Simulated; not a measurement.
## Run report: WTe$_{2}$, single-point calculation (part 2 of 2)

WTe$_{2}$ (P6₃/mmc, 6 atoms in the cell); DFT, PBE, plane waves, PAW, no spin polarisation; cutoff 420 eV, 6×6×2 k-mesh, fixed occupations. The structure was built on a prototype by a generator. The geometry comes from this level: r2scan-rvv10.

Geometry of the input (Å; fractional positions):
```
3.5393  0.0000  0.0000
-1.7697  3.0652  0.0000
0.0000  0.0000  14.2055
W  0.3333  0.6667  0.2500
W  0.6667  0.3333  0.7500
Te 0.6667  0.3333  0.3767
Te 0.6667  0.3333  0.1233
Te 0.3333  0.6667  0.8767
Te 0.3333  0.6667  0.6233
```

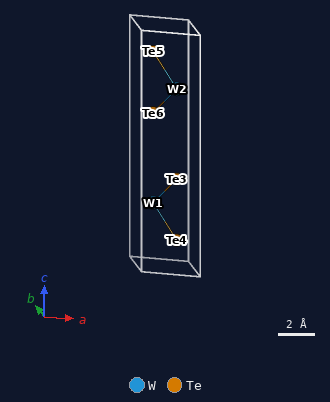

Figure 1. The structure (ball-and-stick view of the cell of the calculation, seen slightly off an axis; atoms are numbered from 1 in the order of the input).

File rho_z.tsv, continued
```
8.878455	1.397921e0
9.026430	1.274245e0
9.174404	1.004947e0
9.322378	7.096316e-1
9.470352	4.950618e-1
9.618327	3.976542e-1
9.766301	3.897979e-1
9.914275	4.501801e-1
10.062249	5.793803e-1
10.210224	7.478255e-1
10.358198	8.924400e-1
10.506172	9.707268e-1
10.654147	9.913933e-1
10.802121	9.707268e-1
10.950095	8.924400e-1
11.098069	7.478255e-1
11.246044	5.793803e-1
11.394018	4.501801e-1
11.541992	3.897979e-1
11.689966	3.976542e-1
11.837941	4.950618e-1
11.985915	7.096316e-1
12.133889	1.004947e0
12.281863	1.274245e0
12.429838	1.397921e0
12.577812	1.314327e0
12.725786	1.057332e0
12.873760	7.342896e-1
13.021735	4.598556e-1
13.169709	2.904673e-1
13.317683	2.033617e-1
13.465657	1.486080e-1
13.613632	1.071525e-1
13.761606	7.787819e-2
13.909580	5.858183e-2
14.057554	4.786917e-2
```

File v_z.tsv
```
# z_ang	v_es[eV]	v_tot[eV]
# format = dft-planar-average/11
# xc	pbe
# density_cutoff_ev	1680
# datasets	W=:simpson_from_first_knot:soft	Te=:simpson_from_first_knot:soft
# lattice	3.539335552	0.000000000	0.000000000
# lattice	-1.769667776	3.065154501	0.000000000
# lattice	0.000000000	0.000000000	14.205528697
# sites	6
# site	74	0.000000000	2.043436334	3.551382174
# site	74	1.769667776	1.021718167	10.654146523
# site	52	1.769667776	1.021718167	5.350854950
# site	52	1.769667776	1.021718167	1.751909398
# site	52	0.000000000	2.043436334	12.453619299
# site	52	0.000000000	2.043436334	8.854673747
0.000000	1.616182e1	1.062590e1
0.147974	1.607042e1	1.041576e1
0.295949	1.579193e1	9.791274e0
0.443923	1.527323e1	8.761404e0
0.591897	1.443581e1	7.298171e0
0.739871	1.300650e1	5.133160e0
0.887846	1.108745e1	2.425657e0
1.035820	9.530090e0	6.912147e-2
1.183794	9.024843e0	-1.253502e0
1.331768	9.664191e0	-1.371911e0
1.479743	1.100244e1	-6.276954e-1
1.627717	1.223999e1	2.135894e-1
1.775691	1.258374e1	3.423610e-1
1.923665	1.174905e1	-5.511487e-1
2.071640	1.013184e1	-2.061853e0
2.219614	8.494118e0	-3.443099e0
2.367588	7.454627e0	-4.146024e0
2.515562	7.178560e0	-4.173045e0
2.663537	7.126329e0	-4.200074e0
2.811511	6.378379e0	-5.164252e0
2.959485	4.618695e0	-7.368830e0
3.107459	2.463789e0	-1.008225e1
3.255434	5.554946e-1	-1.249301e1
3.403408	-7.430274e-1	-1.412660e1
3.551382	-1.198278e0	-1.469804e1
3.699356	-7.430274e-1	-1.412660e1
3.847331	5.554946e-1	-1.249301e1
3.995305	2.463789e0	-1.008225e1
4.143279	4.618695e0	-7.368830e0
4.291253	6.378379e0	-5.164252e0
4.439228	7.126329e0	-4.200074e0
4.587202	7.178560e0	-4.173045e0
4.735176	7.454627e0	-4.146024e0
4.883150	8.494118e0	-3.443099e0
5.031125	1.013184e1	-2.061853e0
5.179099	1.174905e1	-5.511487e-1
5.327073	1.258374e1	3.423610e-1
5.475048	1.223999e1	2.135894e-1
5.623022	1.100244e1	-6.276954e-1
5.770996	9.664191e0	-1.371911e0
5.918970	9.024843e0	-1.253502e0
6.066945	9.530090e0	6.912147e-2
6.214919	1.108745e1	2.425657e0
6.362893	1.300650e1	5.133160e0
6.510867	1.443581e1	7.298171e0
6.658842	1.527323e1	8.761404e0
6.806816	1.579193e1	9.791274e0
6.954790	1.607042e1	1.041576e1
7.102764	1.616182e1	1.062590e1
7.250739	1.607042e1	1.041576e1
7.398713	1.579193e1	9.791274e0
7.546687	1.527323e1	8.761404e0
7.694661	1.443581e1	7.298171e0
7.842636	1.300650e1	5.133160e0
7.990610	1.108745e1	2.425657e0
8.138584	9.530090e0	6.912147e-2
8.286558	9.024843e0	-1.253502e0
8.434533	9.664191e0	-1.371911e0
8.582507	1.100244e1	-6.276954e-1
8.730481	1.223999e1	2.135894e-1
8.878455	1.258374e1	3.423610e-1
9.026430	1.174905e1	-5.511487e-1
9.174404	1.013184e1	-2.061853e0
9.322378	8.494118e0	-3.443099e0
9.470352	7.454627e0	-4.146024e0
9.618327	7.178560e0	-4.173045e0
9.766301	7.126329e0	-4.200074e0
9.914275	6.378379e0	-5.164252e0
10.062249	4.618695e0	-7.368830e0
10.210224	2.463789e0	-1.008225e1
10.358198	5.554946e-1	-1.249301e1
10.506172	-7.430274e-1	-1.412660e1
10.654147	-1.198278e0	-1.469804e1
10.802121	-7.430274e-1	-1.412660e1
10.950095	5.554946e-1	-1.249301e1
11.098069	2.463789e0	-1.008225e1
11.246044	4.618695e0	-7.368830e0
11.394018	6.378379e0	-5.164252e0
11.541992	7.126329e0	-4.200074e0
11.689966	7.178560e0	-4.173045e0
11.837941	7.454627e0	-4.146024e0
11.985915	8.494118e0	-3.443099e0
12.133889	1.013184e1	-2.061853e0
12.281863	1.174905e1	-5.511487e-1
12.429838	1.258374e1	3.423610e-1
12.577812	1.223999e1	2.135894e-1
12.725786	1.100244e1	-6.276954e-1
12.873760	9.664191e0	-1.371911e0
13.021735	9.024843e0	-1.253502e0
13.169709	9.530090e0	6.912147e-2
13.317683	1.108745e1	2.425657e0
13.465657	1.300650e1	5.133160e0
13.613632	1.443581e1	7.298171e0
13.761606	1.527323e1	8.761404e0
13.909580	1.579193e1	9.791274e0
14.057554	1.607042e1	1.041576e1
```

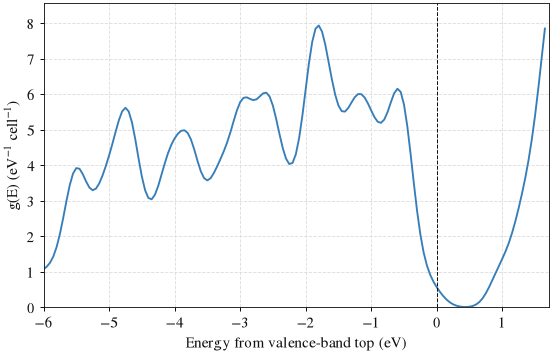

Figure 2. Density of states (the curve is built from the levels of the k mesh with Gaussians 0.4 eV wide, which also blur the band edges), with energies from the valence-band top. There is a gap of 0.97 eV on the k-point mesh. The curves stop near 1.7 eV above the Fermi level, where the computed bands end. Small ripples come from the finite k-point mesh.

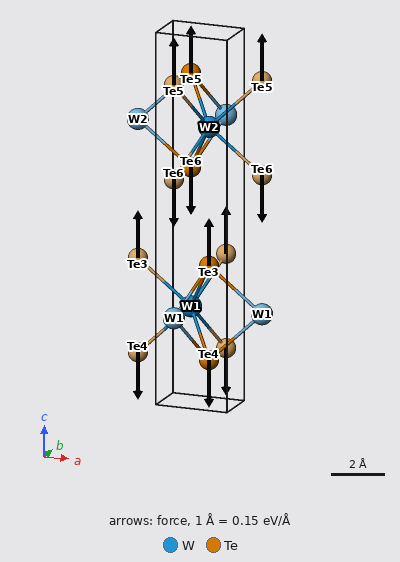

Figure 3. Forces on the atoms as black arrows (ball-and-stick view of the cell of the calculation, seen slightly off an axis; neighbours outside the cell are drawn fainter; atoms are numbered from 1 in the order of the input). The largest act on all 4 Te atoms (0.27 eV/Å). The geometry is not a stationary point of this energy.

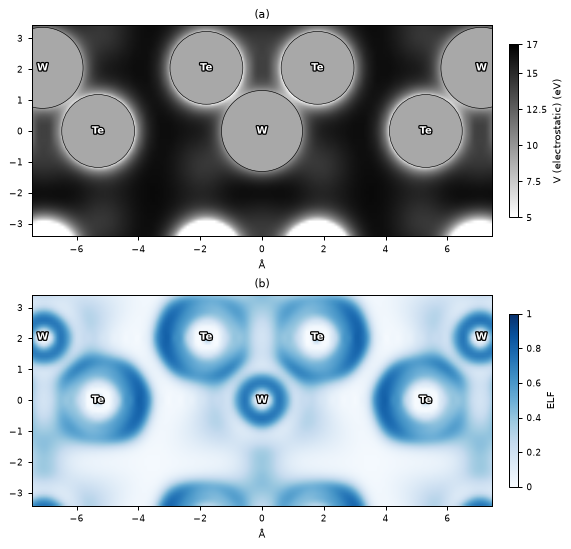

Figure 4. (a) electrostatic potential energy of an electron; (b) ELF on the (110) plane of the conventional cell. Grey discs, where drawn, cover atomic cores. Atoms in the plane: W and Te. Te–W (2.72 Å): the ELF is about 0.60 at the midpoint. The strong features right at W lie inside the PAW spheres (semicore, d or f shells) and say nothing about bonding. Outside the cores the potential energy rises away from the atoms and is highest about 2.7 Å from the nearest atoms; outside the discs it spans about 11 eV, and its zero is arbitrary. The fields are those of the smooth PAW valence density.

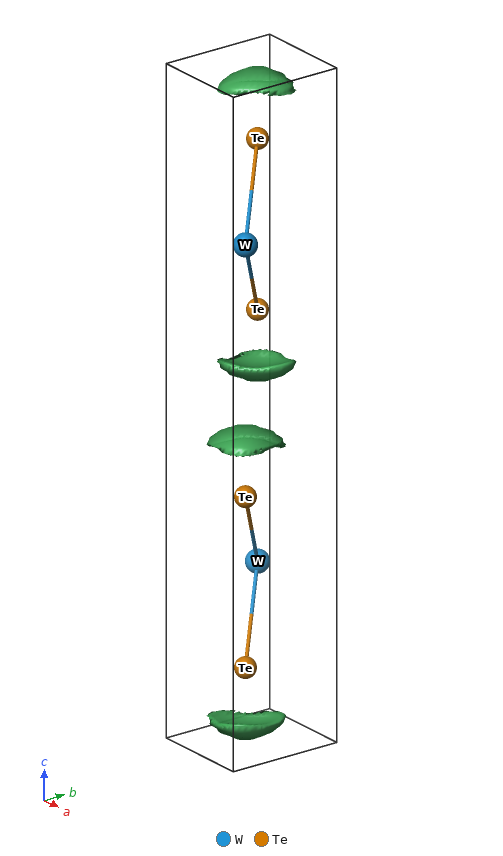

Figure 5. Isosurface of the electron localisation function at 0.75 (green), seen slightly off an axis. Core shells and regions of very low density are left out. Sticks mark near contacts. The outline is the cell set on symmetry axes. Profiles from the grid: Te–W (2.72 Å): the ELF is about 0.60 at the midpoint.

Run time: the PBE single point behind this (6 atoms in its input) took 4 s of wall time on 4 threads of Arm Neoverse N1, with a peak memory of 0.55 GiB. Command: `dft run input.yaml --threads 4 --pin off --max-ram 4608MiB --backend cpu --events-out ev --progress --plain --runs-dir out`. The host was shared, so the time is rough. The program was a development build.
